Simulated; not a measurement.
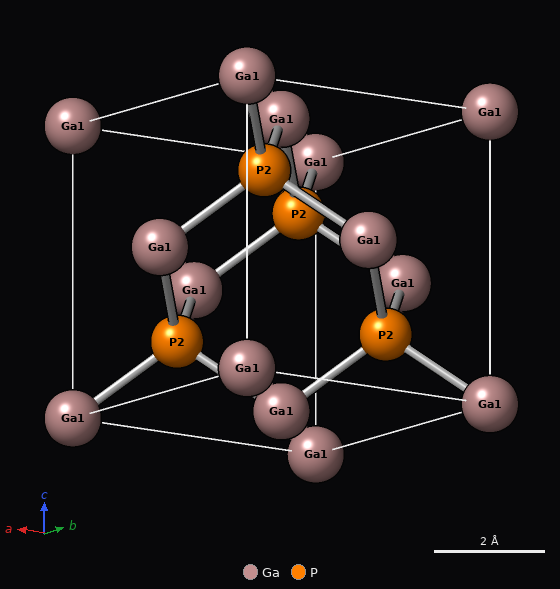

Reference structure: crystalline GaP (built on the zincblende type) at its r2SCAN-relaxed geometry. A ball-and-stick model of the conventional cell (4 times the calculation's cell), seen from a free direction. Lengths and directions refer to the drawn axes.

Method: DFT, PBE, plane waves, PAW. Set-up: plane-wave cutoff 420 eV; k-point mesh 8 × 8 × 8; occupations fermi dirac; smearing width 0.02 eV; no spin polarisation.

Change: All lengths are scaled by +4.0 % (volume +12.5 %). The atoms were relaxed with r2SCAN under that strain, and this is a single point on that geometry.

**What does the calculation give for the changed structure?**

Near-neighbour distances before and after: Ga–P 2.360 → 2.455 Å. The space group stays F-43m (No. 216). Energy change: +30.8 meV per atom. The pressure goes from 2.5 to −5.5 GPa. All forces vanish by symmetry.

The changed structure in the same view:

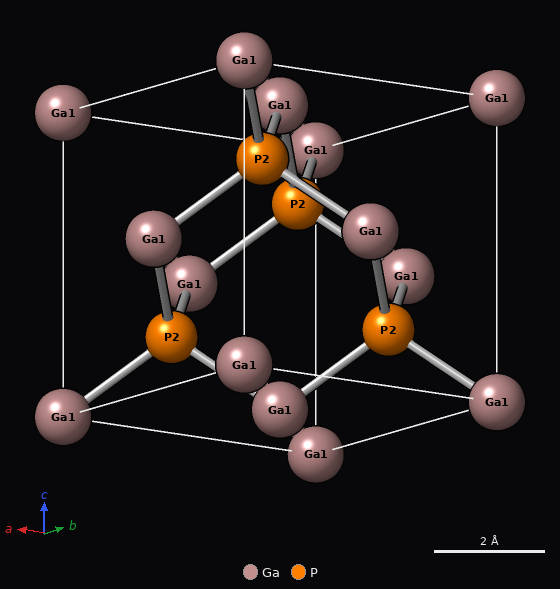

Time and hardware: two timed runs behind this (PBE single point; inputs of 2 atoms) took 0.9 s of wall time each, on 2 threads of AMD EPYC 7R13 (Zen 3). The hosts were shared with other jobs. The program was a development build.
